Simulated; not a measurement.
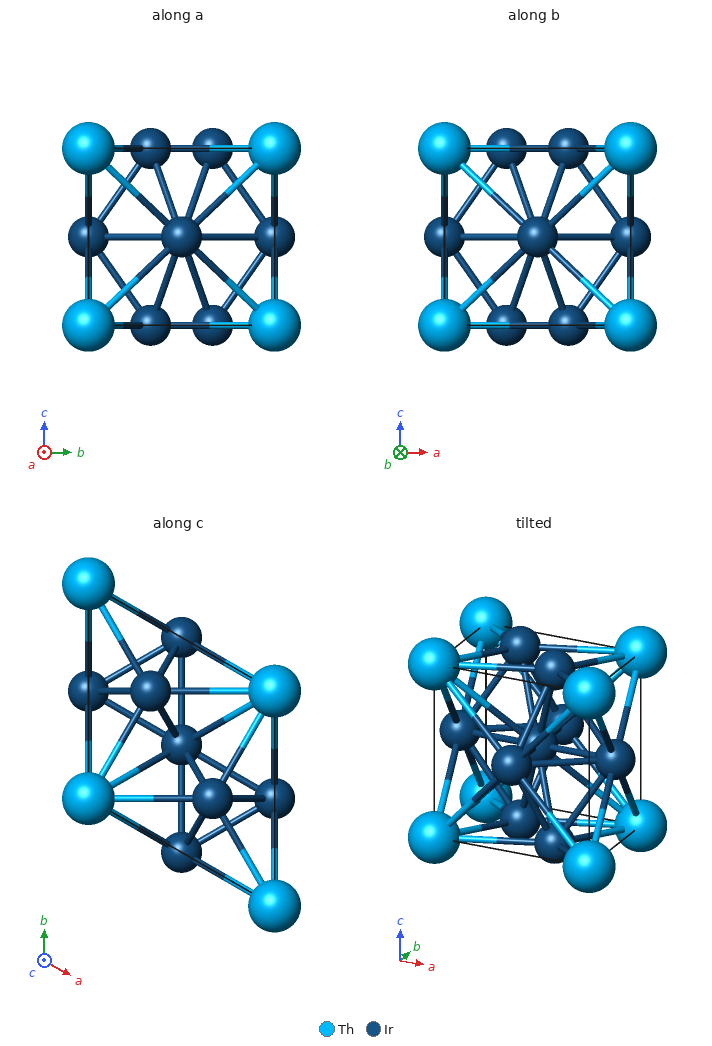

Crystal structure, ball-and-stick style, seen along the a axis, along the b axis, along the c axis and slightly off an axis. The conventional unit cell is drawn as a box.

Lattice parameters: a = 5.2228 Å, b = 5.2228 Å, c = 4.2977 Å, α = 90.000°, β = 90.000°, γ = 120.000°.

Set out the cell and atoms as a CIF in P1 with every atom of the cell.

```cif
data_structure
_symmetry_space_group_name_H-M 'P 1'
_symmetry_Int_Tables_number 1
_cell_length_a 5.2228
_cell_length_b 5.2228
_cell_length_c 4.2977
_cell_angle_alpha 90.000
_cell_angle_beta 90.000
_cell_angle_gamma 120.000
_cell_volume 101.52
loop_
_atom_site_label
_atom_site_type_symbol
_atom_site_fract_x
_atom_site_fract_y
_atom_site_fract_z
_atom_site_occupancy
Th1 Th 0.0000 0.0000 0.0000 1
Ir1 Ir 0.3333 0.6667 0.0000 1
Ir2 Ir 0.6667 0.3333 0.0000 1
Ir3 Ir 0.5000 0.0000 0.5000 1
Ir4 Ir 0.5000 0.5000 0.5000 1
Ir5 Ir 0.0000 0.5000 0.5000 1
```

Provenance: a structure type known for this compound. It was relaxed at fixed volume with the program, DFT PBE, scalar-relativistic, plane waves, PAW.

At this level of theory the cell isn't at rest (compressed, at 16 GPa), so its distances can differ from those at equilibrium, the more so the softer the solid.

The PBE fixed-volume relaxation behind this (6 atoms in its input) took 15 s of wall time on 4 threads of AMD EPYC 7R43 (Zen 3), with a peak memory of 0.6 GiB. The command was `dft run input.yaml --threads 4 --pin off --max-ram 8192MiB --backend cpu --events-out ev --progress --plain --runs-dir out`. The host was shared, and the program was a development build.
